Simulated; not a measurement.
**Single-point calculation of Zn86Mg10O96 (part 3 of 3)**

Continued. System: Zn86Mg10O96 (P1, 192 atoms in the cell). Method: DFT, HSE06, PAW, plane waves; cutoff 420 eV, 1×1×1 k-mesh, Fermi–Dirac smearing of 0.01 eV. The structure was built on a prototype by a generator; it need not be a known phase.

## Output, continued
```
  atom 144  O      0.00040478    -0.00045449     0.00586609
  atom 145  O     -0.00175869     0.00401103     0.01519983
  atom 146  O      0.00220870    -0.14520892     0.05268752
  atom 147  O      0.00050397    -0.00542662     0.01382628
  atom 148  O      0.00361879    -0.00558418     0.00932956
  atom 149  O     -0.00111615     0.00218399     0.00834969
  atom 150  O      0.00001102     0.00054059     0.01059618
  atom 151  O      0.13433655     0.07800918     0.06154715
  atom 152  O     -0.00593270    -0.00376046     0.01183610
  atom 153  O      0.00062201    -0.00687228    -0.13291250
  atom 154  O      0.00123930    -0.00424471     0.00712531
  atom 155  O     -0.00067066    -0.00336325     0.01216072
  atom 156  O     -0.00074368    -0.00344078     0.01014120
  atom 157  O      0.00683039    -0.15153461     0.05764274
  atom 158  O      0.00234922     0.00314073     0.01213763
  atom 159  O     -0.00116007     0.13593113     0.09892333
  atom 160  O      0.00007699    -0.00506417     0.01325145
  atom 161  O     -0.00435308    -0.14875994     0.05459447
  atom 162  O      0.00411284    -0.00009212     0.01247110
  atom 163  O      0.00532551    -0.00553008     0.01223321
  atom 164  O      0.00375107    -0.00238867     0.01034154
  atom 165  O     -0.00263811     0.00248076     0.01444438
  atom 166  O     -0.00033406     0.00794738     0.00860110
  atom 167  O     -0.00491552     0.00093193     0.01538872
  atom 168  O     -0.00596670     0.14489147     0.09911375
  atom 169  O     -0.00326591    -0.00214602    -0.13730104
  atom 170  O     -0.00397697    -0.13926856     0.03916518
  atom 171  O     -0.13527009     0.07406104     0.06026476
  atom 172  O      0.00114483    -0.00806258     0.01222137
  atom 173  O     -0.00016626    -0.14834811     0.05184031
  atom 174  O     -0.00656451    -0.00152050     0.01456548
  atom 175  O      0.11657373     0.07404294    -0.07354227
  atom 176  O     -0.00118081    -0.00276121     0.00823739
  atom 177  O      0.00280422    -0.00026542     0.01088774
  atom 178  O     -0.00004666     0.00021746     0.01037979
  atom 179  O      0.00250267     0.00224961     0.01503053
  atom 180  O     -0.13606806     0.08290033     0.06051412
  atom 181  O      0.00138501    -0.00550690     0.01061554
  atom 182  O      0.00096084    -0.00308386     0.01134154
  atom 183  O     -0.12636380     0.07359007     0.05827545
  atom 184  O     -0.00104840    -0.00126770     0.01058650
  atom 185  O      0.11062866    -0.05871660     0.09770515
  atom 186  O     -0.00033624     0.00372841     0.01380439
  atom 187  O      0.12606357     0.08600396     0.05673943
  atom 188  O     -0.00067851     0.00203373     0.01617401
  atom 189  O     -0.12509209     0.09069361     0.05922440
  atom 190  O     -0.00028432     0.00616579     0.01022691
  atom 191  O     -0.11409501    -0.06124727     0.09984884
  atom 192  O      0.14019855     0.08334263     0.06295764
  max |Σ_I F_I| component: 1.66e-3 eV/Å
--- Band table (eV) ---
  k-point 0: bands = ["-71.2981", "-71.2942", "-71.2872", "-71.2867", "-71.2860", "-71.2835", "-71.2785", "-71.2781", "-71.2774", "-71.2735", ... 836 levels left out ..., "5.5233", "5.6006", "5.6199", "5.6548", "5.6953", "5.7963", "5.8674", "5.8726", "8.6392", "10.0025", "10.0326", "10.6823", "10.7033", "11.3024", "11.3595", "11.4107", "11.4204", "11.4597", "11.4842", "12.0699", "12.1027", "12.1110", "12.1629", "12.2215", "12.2279", "12.4937", "12.5092", "12.5315", "12.5632",
      "12.8406", "12.8611", "12.8666", "12.8776", "12.9048", "12.9146", "12.9339", "12.9604", "13.1758", "13.1899", "13.1939", "13.2337", "13.3478", "13.3615", "13.3815", "13.4297", "13.5009", "13.5637", "13.5952", "13.7036", "13.7269", "13.7318", "13.7405", "13.7614", "13.7688", "13.7941", "13.8258", "13.8398", "13.8710", "13.8943", "13.9116", "13.9464", "13.9825", "14.0055", "14.0378", "14.0483", "14.0571", "14.0927", "14.1064", "14.1271",
      "14.1569", "14.2168", "14.3865", "14.4020", "14.4083", "14.4611", "14.5287", "14.5797", "14.6741", "15.0195", "15.0379", "15.0516", "15.0767", "15.0905", "15.1057", "15.1208", "15.1271", "15.1453", "15.1477", "15.2662", "15.2923", "15.3196", "15.3287", "15.3410", "15.3468", "15.3590", "15.3866", "15.4053", "15.4139", "15.4509", "15.4575", "15.4784", "15.4935", "15.4974", "15.5121", "15.5613", "15.5867", "15.5916", "15.6583", "15.6830",
      "15.7247", "15.7334", "15.8938", "15.9285", "16.0179", "16.0256", "16.0400", "16.0401", "16.1185", "16.1352", "16.1831", "16.1928", "16.3045", "16.4200", "16.4576", "16.5627", "16.5707", "16.5735", "16.5832", "16.6002", "16.6052", "16.6280", "16.6357", "16.6814", "16.6873", "16.7429", "16.7539", "16.7641", "16.7763", "16.7862", "16.7949", "16.8057", "16.8085", "16.8346", "16.8462", "16.8611", "16.8723", "16.8956", "16.9063", "16.9110",
      "16.9170", "16.9357", "16.9519", "16.9608", "16.9702", "16.9825", "16.9857", "16.9976", "17.0174", "17.0266", "17.0380", "17.0456", "17.0560", "17.0901", "17.1005", "17.1514", "17.2127", "17.2284", "17.2532", "17.2680", "17.2947", "17.3405", "17.3566", "17.4099", "17.4232", "17.4334", "17.4500", "17.4579", "17.4648", "17.4718", "17.4914", "17.5747", "17.6408", "17.6590", "17.7167", "17.7360", "17.8311", "17.8488", "17.8661", "17.8861",
      "17.9272", "17.9552", "18.0141", "18.0163", "18.0871", "18.0954", "18.1402", "18.1802", "18.2096", "18.2399", "18.2881"]
--- Löwdin populations: 192 sites ---
  site symbol       q [e]
     0     Zn     10.5281
     1     Zn     10.5269
     2     Zn     10.5280
     3     Zn     10.5250
     4     Zn     10.5253
     5     Zn     10.5256
     6     Zn     10.5280
     7     Zn     10.5264
     8     Zn     10.5248
     9     Zn     10.5263
    10     Zn     10.5250
    11     Zn     10.5286
    12     Zn     10.5268
    13     Zn     10.5287
    14     Zn     10.5276
    15     Zn     10.5299
    16     Zn     10.5266
    17     Zn     10.5280
    18     Zn     10.5249
    19     Zn     10.5249
    20     Zn     10.5251
    21     Zn     10.5295
    22     Zn     10.5292
    23     Zn     10.5269
    24     Zn     10.5281
    25     Zn     10.5264
    26     Zn     10.5284
    27     Zn     10.5268
    28     Zn     10.5261
    29     Zn     10.5265
    30     Zn     10.5252
    31     Zn     10.5263
    32     Zn     10.5266
    33     Zn     10.5267
    34     Zn     10.5252
    35     Zn     10.5281
    36     Zn     10.5265
    37     Zn     10.5302
    38     Zn     10.5277
    39     Zn     10.5271
    40     Zn     10.5264
    41     Zn     10.5268
    42     Zn     10.5267
    43     Zn     10.5322
    44     Zn     10.5294
    45     Zn     10.5262
    46     Zn     10.5293
    47     Zn     10.5267
    48     Zn     10.5264
    49     Zn     10.5280
    50     Zn     10.5264
    51     Zn     10.5264
    52     Zn     10.5266
    53     Zn     10.5301
    54     Zn     10.5250
    55     Zn     10.5245
    56     Zn     10.5283
    57     Zn     10.5267
    58     Zn     10.5250
    59     Zn     10.5248
    60     Zn     10.5268
    61     Zn     10.5283
    62     Zn     10.5293
    63     Zn     10.5281
    64     Zn     10.5244
    65     Zn     10.5312
    66     Zn     10.5266
    67     Zn     10.5281
    68     Zn     10.5264
    69     Zn     10.5250
    70     Zn     10.5263
    71     Zn     10.5249
    72     Zn     10.5268
    73     Zn     10.5250
    74     Zn     10.5285
    75     Zn     10.5249
    76     Zn     10.5261
    77     Zn     10.5302
    78     Zn     10.5247
    79     Zn     10.5266
    80     Zn     10.5264
    81     Zn     10.5278
    82     Zn     10.5247
    83     Zn     10.5259
    84     Zn     10.5262
    85     Zn     10.5295
    86     Mg      8.4194
    87     Mg      8.4207
    88     Mg      8.4204
    89     Mg      8.4209
    90     Mg      8.4207
    91     Mg      8.4208
    92     Mg      8.4217
    93     Mg      8.4221
    94     Mg      8.4208
    95     Mg      8.4218
    96      O      7.3402
    97      O      7.3105
    98      O      7.3109
    99      O      7.3104
   100      O      7.3410
   101      O      7.3101
   102      O      7.3404
   103      O      7.3104
   104      O      7.3110
   105      O      7.3101
   106      O      7.3104
   107      O      7.3389
   108      O      7.3402
   109      O      7.3103
   110      O      7.3105
   111      O      7.3105
   112      O      7.3108
   113      O      7.3104
   114      O      7.3403
   115      O      7.3101
   116      O      7.3106
   117      O      7.3389
   118      O      7.3414
   119      O      7.3097
   120      O      7.3411
   121      O      7.3100
   122      O      7.3106
   123      O      7.3106
   124      O      7.3390
   125      O      7.3102
   126      O      7.3101
   127      O      7.3103
   128      O      7.3104
   129      O      7.3104
   130      O      7.3399
   131      O      7.3393
   132      O      7.3104
   133      O      7.3102
   134      O      7.3104
   135      O      7.3106
   136      O      7.3112
   137      O      7.3102
   138      O      7.3106
   139      O      7.3385
   140      O      7.3098
   141      O      7.3389
   142      O      7.3697
   143      O      7.3099
   144      O      7.3103
   145      O      7.3402
   146      O      7.3104
   147      O      7.3111
   148      O      7.3097
   149      O      7.3102
   150      O      7.3409
   151      O      7.3107
   152      O      7.3390
   153      O      7.3105
   154      O      7.3105
   155      O      7.3108
   156      O      7.3412
   157      O      7.3099
   158      O      7.3710
   159      O      7.3100
   160      O      7.3400
   161      O      7.3106
   162      O      7.3106
   163      O      7.3108
   164      O      7.3106
   165      O      7.3104
   166      O      7.3094
   167      O      7.3715
   168      O      7.3395
   169      O      7.3393
   170      O      7.3412
   171      O      7.3106
   172      O      7.3397
   173      O      7.3106
   174      O      7.3706
   175      O      7.3103
   176      O      7.3102
   177      O      7.3111
   178      O      7.3102
   179      O      7.3412
   180      O      7.3101
   181      O      7.3108
   182      O      7.3395
   183      O      7.3106
   184      O      7.3702
   185      O      7.3107
   186      O      7.3399
   187      O      7.3106
   188      O      7.3404
   189      O      7.3101
   190      O      7.3712
   191      O      7.3410
  spilling = 0.009064 (of n_electrons = 1708.000000)
```

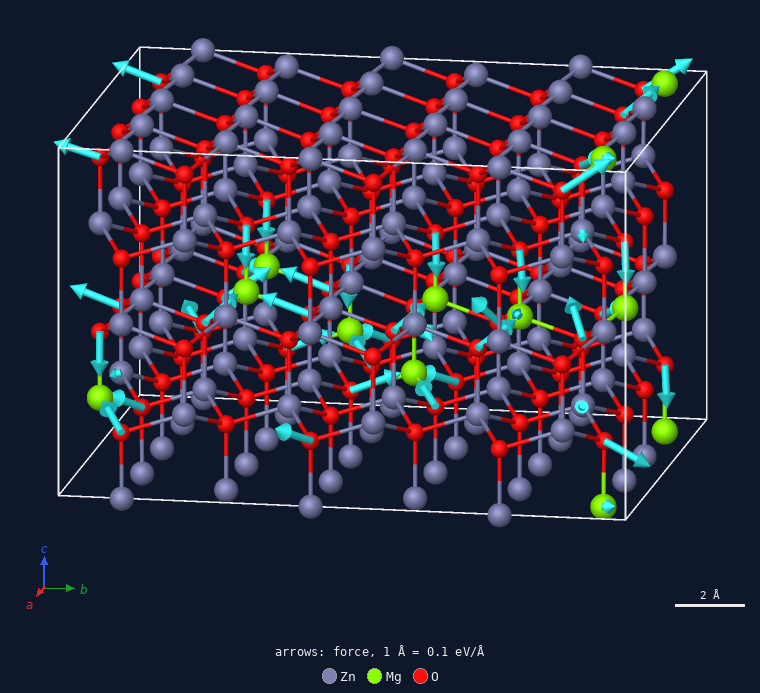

**Figure 1.** Forces on the atoms as teal arrows (ball-and-stick view of the cell of the calculation, seen slightly off an axis); the smallest are left out. The largest act on O168, O192 (0.18 eV/Å); O121, O151, O159, O171, O180, O189 (0.17 eV/Å); O97, O103, O109, O119, O157, O187 and 1 more (0.16 eV/Å); O115, O161, O173, O175, O183, O185 (0.16 eV/Å), among others. Atoms are counted from 1 in the order of the input and aren't labelled in the picture. 

## Summary

- outcome: converged
- space group (tolerance 0.01 Å): P1 (1)
- electrons treated: 1708
- free energy: −359198.3456 eV
- Fermi energy: 7.258 eV
- largest force (length of the vector): 0.176 eV/Å
- hardware: 1 × NVIDIA GB300 Max-Q, 32 threads of Arm Neoverse-V2, 180 GiB of memory available, shared host
- wall time: 3 min (CPU time 20 min)
- peak memory: 13 GiB

## Notes

The k-point mesh may be coarse for a cell of this size, so the results may not be converged.
